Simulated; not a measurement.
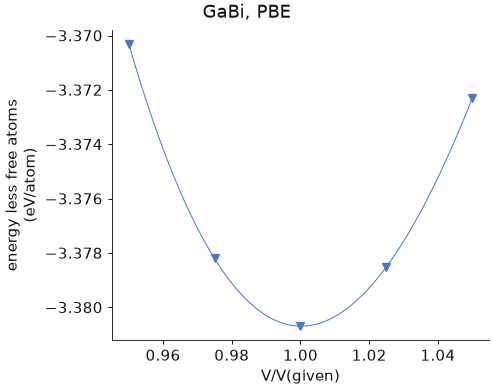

The figure shows the energy less free atoms against V/V(given) for GaBi, space group F-43m (No. 216) (cell built by us, not taken from a database).

The given structure:
```yaml
crystal:
  lattice:
    - [0.00000, 3.22637, 3.22637]
    - [3.22637, 0.00000, 3.22637]
    - [3.22637, 3.22637, 0.00000]
  atoms:
    - { symbol: Ga, position: [0.00000, 0.00000, 0.00000] }
    - { symbol: Bi, position: [0.25000, 0.25000, 0.25000] }
```

Computed with an electronic-structure code: periodic Kohn-Sham DFT of a crystal at fixed atoms, scaled to the stated factor times the given cell; pressure positive in compression, energy less spherical unpolarised free atoms. Level: PBE, no spin-orbit coupling.

method all-electron LAPW; relativity scalar; k mesh 10×10×10; occupations Fermi–Dirac; smearing width 0.03 eV; basis error target 0.5 (meV/atom); nucleus Gaussian.

V(given) is 33.58 Å³/atom.

From this curve and the settings, what does the calculation give for the pressure at the same points?

The pressure falls from 2.071 GPa at V/V(given) 0.950 to −1.541 GPa at 1.050, and changes sign near 1.000.

| V/V(given) | pressure (GPa) |
| --- | --- |
| 0.950 | 2.071 |
| 0.975 | 0.966 |
| 1.000 | 0.011 |
| 1.025 | −0.819 |
| 1.050 | −1.541 |

Caveats: no spin-orbit coupling on heavy atoms.

Run times: 5 timed runs behind this (inputs of 2 atoms) took 41 to 50 s of wall time each (median 42 s), on one thread (processor not recorded). The program was a development build.
